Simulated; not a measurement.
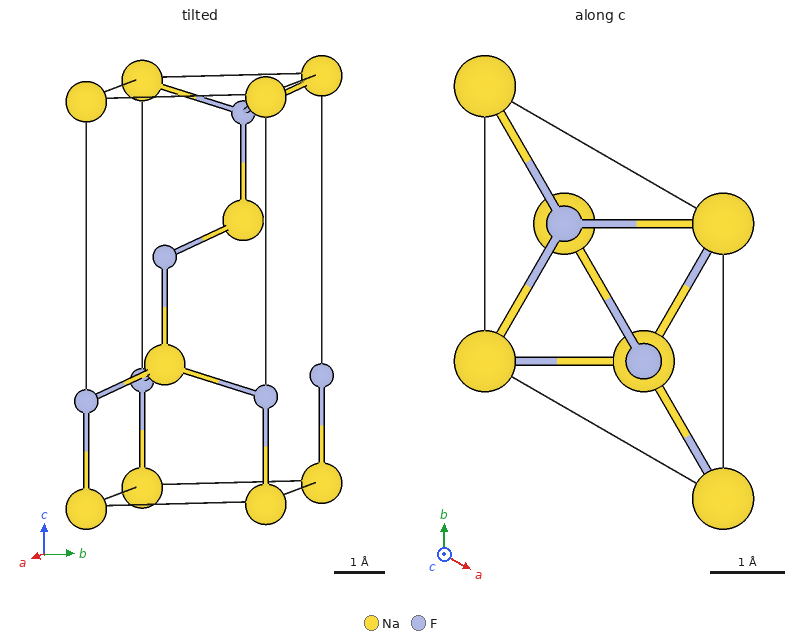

Structure drawing (ball-and-stick), viewed slightly off an axis and along the c axis. The edges of the conventional unit cell are marked.

NaF, space group R3m (No. 160), a = 3.740 Å, b = 3.740 Å, c = 8.353 Å, α = 90.00°, β = 90.00°, γ = 120.00°. The model was built from a structure type filled with these elements by a generator (whether the compound takes this form wasn't checked). The cell was then strained or its atoms displaced on purpose. It was run through an electronic-structure code as a DFT input.

This one geometry was computed with an electronic-structure code (DFT, plane waves, PAW) at three levels of theory: HSE06, r2SCAN and PBE. It was relaxed with r2SCAN and then strained.

Which level gives the highest pressure at this volume, and what does that say about its equilibrium volume?

Answer. Highest: PBE (0.3 GPa), which points to the largest equilibrium volume. Lowest, with the smallest volume: r2SCAN (-1.6 GPa). Levels within 0.5 GPa of each other can't be told apart.

How does the band gap change with the level of theory?

Answer. PBE: a gap of 5.35 eV, direct; r2SCAN: a gap of 5.99 eV, direct; HSE06: a gap of 7.37 eV, direct.

Collect the results in a table.

Answer.
| level | cutoff (eV) | k-mesh of the run's cell | gap (eV) | pressure (GPa) |
| --- | --- | --- | --- | --- |
| HSE06 | 420 | 6×6×6 | 7.37 | -0.9 |
| r2SCAN | 500 | 8×8×8 | 5.99 | -1.6 |
| PBE | 420 | 8×8×8 | 5.35 | 0.3 |

Gaps are taken on the k-mesh, the band path or extra points of each run.

Wall times with 2 atoms in the input: PBE single point, 0.97 s; r2SCAN single point, 2.2 s; HSE06 single point, 14 s. They ran on 4 threads (processor not recorded). The times give a sense of scale, and aren't a controlled comparison. The program was a development build.
